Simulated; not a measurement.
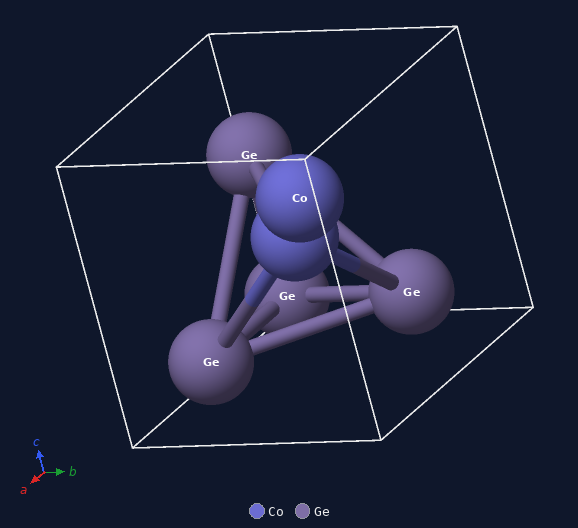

Drawn in the ball-and-stick manner and seen slightly off an axis. The edges of the simulation cell are marked.

```
CELL_PARAMETERS angstrom
0.00000 3.72519 3.72519
3.72519 0.00000 3.72519
3.72519 3.72519 0.00000
ATOMIC_POSITIONS crystal
Co 0.50000 0.50000 0.50000
Co 0.75000 0.75000 0.75000
Ge 0.12500 0.12500 0.12500
Ge 0.12500 0.12500 0.62500
Ge 0.12500 0.62500 0.12500
Ge 0.62500 0.12500 0.12500
```

Computational set-up: DFT PBE, scalar-relativistic, plane waves, PAW, a basis cut at 420 eV, a 10×10×10 mesh of k-points, Gaussian smearing of 0.1 eV, collinear spins. The state is ferromagnetic.

What charge does Bader's analysis assign to each element?

Answer. Co +0.15 e; Ge -0.07 e. Little charge moves, as in a metallic or covalent solid.

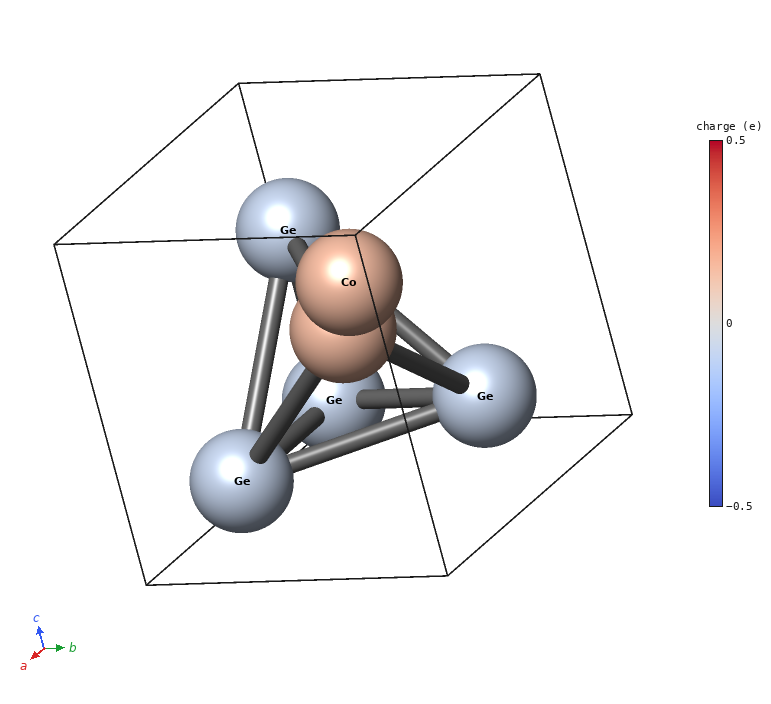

The atoms coloured by those charges.

It goes back to a random cell made by a generator, so it need not be a real form of the compound. Earlier steps of the study may have refined or changed the cell and positions. It was run through an electronic-structure code as a DFT input.

Time and hardware: the run behind this (6 atoms in its input, 3 SCF iterations) took 1.8 min of wall time on one thread of Intel Xeon at 2.7 GHz, with a peak memory of 0.74 GiB. The host was shared with other jobs. The program was a development build.
